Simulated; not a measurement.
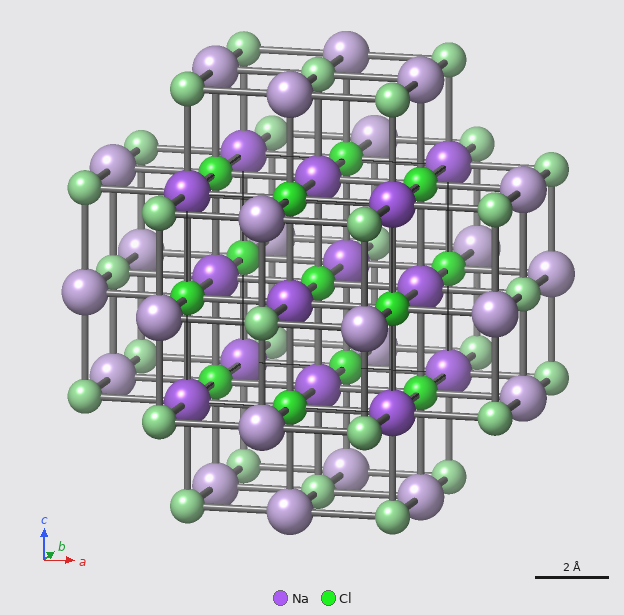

Figure: ball-and-stick view slightly off an axis. The conventional unit cell is outlined; an atom on or near a face, edge or corner is repeated at each equivalent position. Bonded atoms from the next cells complete the picture, in fainter colours.

NaCl, rock salt (NaCl type), space group Fm-3m (No. 225), a = 5.886 Å, b = 5.886 Å, c = 5.886 Å, α = 90.00°, β = 90.00°, γ = 90.00°. Origin of the cell: a structure type filled with these elements by a generator (whether the compound takes this form wasn't checked). The cell was then strained or its atoms displaced on purpose. A calculation with the program used it as input.

This one geometry was computed with an electronic-structure code (DFT, plane waves, PAW) at three levels of theory: HSE06, r2SCAN and PBE. It was relaxed with r2SCAN and then strained.

**How does the band gap change with the level of theory?**

PBE: a gap of 4.65 eV, direct; r2SCAN: a gap of 5.42 eV, direct; HSE06: a gap of 5.99 eV, direct.

**Collect the results in a table.**

| level | cutoff (eV) | k-mesh of the run's cell | gap (eV) | pressure (GPa) |
| --- | --- | --- | --- | --- |
| HSE06 | 420 | 6×6×6 | 5.99 | -2.3 |
| r2SCAN | 500 | 8×8×8 | 5.42 | -2.8 |
| PBE | 420 | 8×8×8 | 4.65 | -1.9 |

Gaps are taken on the k-mesh, the band path or extra points of each run.

Wall times with 2 atoms in the input: PBE single point, 0.6 s; r2SCAN single point, 2.2 s; HSE06 single point, 21 s. They ran on 4 threads of Arm Neoverse V1. Launch command: `dft run input.yaml --threads 4 --pin off --max-ram 4608MiB --backend cpu --events-out ev --progress --plain --runs-dir out`. Each time covers all that its run computed. The hosts were shared, so the times are rough. The program was a development build.
